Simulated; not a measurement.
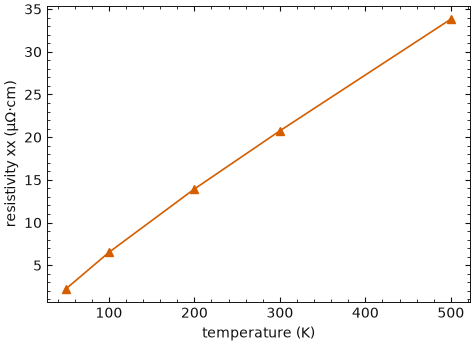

The picture above shows the resistivity xx against temperature for ThSb, space group Fm-3m (No. 225) (cell built by us, not taken from a database).

Cell as given: a = 4.504 Å, b = 4.504 Å, c = 4.504 Å, α = 60.00°, β = 60.00°, γ = 60.00°; 2 atoms.

Method: plane-wave density functional theory, PAW datasets, Methfessel-Paxton smearing 0.2 eV: resistivity and Hall coefficient from the Boltzmann equation with scattering by harmonic phonons alone, displaced supercell. Level: PBE, no spin polarisation.

```
    setting      value
    PAW set     soft_2
wave cutoff     420 eV
     k mesh   10×10×10
  supercell  (2, 2, 2)
  fine mesh   20×20×20
```

The resistivity zz equals the resistivity xx.

What does the resistivity xx do across the range?

Answer. It rises from 2.3 μΩ·cm at temperature 50 K to 33.8 μΩ·cm at 500 K.

What does the calculation give for the transport lambda xx?

Answer. 0.387.

What does the calculation give for the transport lambda zz?

Answer. 0.387.

What does the calculation give for the plasma energy xx?

Answer. 4.57 eV.

What does the calculation give for the plasma energy zz?

Answer. 4.57 eV.

Keep in mind: no spin-orbit coupling, which matters for these elements; not converged in the fine mesh; small supercell, couplings not converged in it.

The PBE phonon run behind this took 58 s on 8 threads of AMD EPYC 7R43 (Zen 3), with a peak memory of 3.5 GiB. The command was `dft run input.yaml --threads 8 --pin off --max-ram 15360MiB --backend cpu --events-out ev --progress --plain --runs-dir out`. The host was shared, and the program was a development build.
